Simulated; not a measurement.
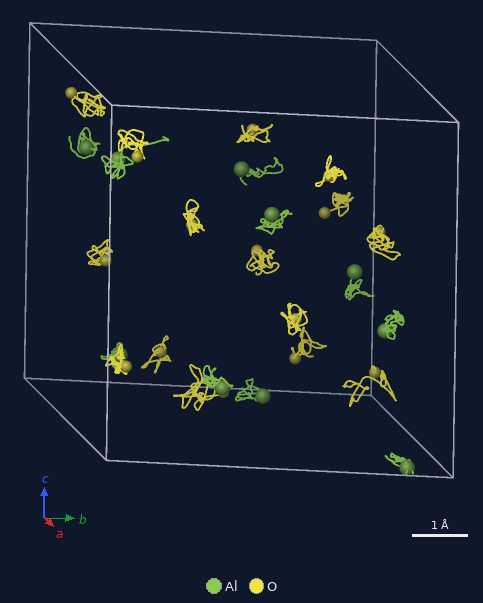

A Born-Oppenheimer molecular dynamics run of an amorphous cell of composition Al2O3 (25 atoms in the cell), 480 fs long. It starts from the last geometry of an earlier run, with fresh velocities. Lines trace each atom's path, in the colour of its element; spheres stand at the starting positions. Seen slightly off an axis in the simulation cell.

All numbers below come from DFT PBE, scalar-relativistic, plane waves, PAW. Set-up: plane-wave cutoff 420 eV; k-point mesh 1 × 1 × 1; Fermi-Dirac smearing 0.121 eV; volume 1.25 times that of the reference cell; set temperature 1400 K; time step 2 fs.

Input file:
```yaml
crystal:
  lattice:
    - [6.176618, 0.040383, 0.195782]
    - [0.040383, 6.539663, -0.364567]
    - [0.195782, -0.364567, 6.804297]
  atoms:
    - { symbol: Al, position: [0.3442664767, 0.1920304394, 0.1539394974] }
    - { symbol: Al, position: [0.3266286175, 0.8688528145, 0.4171528422] }
    - { symbol: Al, position: [0.8034863836, 0.8447226509, 0.3603155328] }
    - { symbol: Al, position: [0.9055418049, 0.8896162218, 0.0008453932] }
    - { symbol: Al, position: [0.5886519411, 0.5650567985, 0.624394157] }
    - { symbol: Al, position: [0.8220734558, 0.374181063, 0.1811823757] }
    - { symbol: Al, position: [0.1132500273, 0.1415099272, 0.6821497925] }
    - { symbol: Al, position: [0.3646278805, 0.6005959816, 0.0633888324] }
    - { symbol: Al, position: [0.5639260711, 0.1243656001, 0.7525151289] }
    - { symbol: Al, position: [0.0871395517, 0.5956214763, 0.6379173136] }
    - { symbol: O, position: [0.2775424324, 0.5983612967, 0.4523820615] }
    - { symbol: O, position: [0.3106245763, 0.5720338052, 0.7994386402] }
    - { symbol: O, position: [0.4792326479, 0.8949025337, 0.170436227] }
    - { symbol: O, position: [0.5692469399, 0.880714138, 0.5862133797] }
    - { symbol: O, position: [0.3029068272, 0.0498983409, 0.8755573222] }
    - { symbol: O, position: [0.2927891849, 0.1585648461, 0.4062300718] }
    - { symbol: O, position: [0.1265196675, 0.361735343, 0.1205569951] }
    - { symbol: O, position: [0.6796607597, 0.3132581681, 0.6039951007] }
    - { symbol: O, position: [0.5850106666, 0.4331798593, 0.1180986907] }
    - { symbol: O, position: [0.0285012176, 0.8511290682, 0.5132075581] }
    - { symbol: O, position: [0.8773173297, 0.0820586614, 0.240188137] }
    - { symbol: O, position: [0.7843573903, 0.5924164688, 0.377553071] }
    - { symbol: O, position: [0.1013283231, 0.7550530272, 0.1157425262] }
    - { symbol: O, position: [0.841232489, 0.6678101373, 0.7964220896] }
    - { symbol: O, position: [0.878797511, 0.1049979587, 0.8321326503] }
  symmetry: { detect: false }
basis:
  ecutwfc: 420
kpoints:
  mp_grid: { grid: [1, 1, 1], shift: [0.0, 0.0, 0.0] }
hamiltonian:
  xc: pbe
scf:
  occupations: { method: fermi_dirac, width: 0.1206 }
  lower_state_search: "off"
  convergence: { dr2_threshold: 1.0e-06 }
output:
  forces: true
  stress: true
md:
  timestep: 2.0
  n_steps: 240
  ensemble: nvt_langevin
  friction: 0.03
  temperature: 1400.0
  initial_velocities: maxwell_boltzmann
  seed: 96410
```

Launched with:
```bash
dft run input.yaml --threads 2 --pin off --max-ram 5120MiB --backend cpu --events-out ev --progress --plain --runs-dir out
```

**How do the atoms move?**

In the second half of the run the atoms are, in the root-mean-square, this far from where they began (common drift taken out): O 0.42 Å, Al 0.41 Å. Against the typical shortest distance between atoms in the first frame, about 1.8 Å these are large excursions, but over 480 fs one can't yet tell strong vibration from the start of diffusion. Over the second half the temperature averages 1309 K (spread ±212 K). The potential energy in the second half lies on average 157 meV per atom below the first frame. The first frame is far from relaxed (forces up to 7.4 eV/Å), so much of the motion is the structure settling. The mean pressure there is −3.5 GPa.

Limits of the set-up: the periodic images lie only 6.2 Å apart, so the values are limited by the cell's size.

Cost: 4.3 min on 2 threads of AMD EPYC 7R43 64-Core Processor (Zen 3) (shared host), peak memory 0.43 GiB.
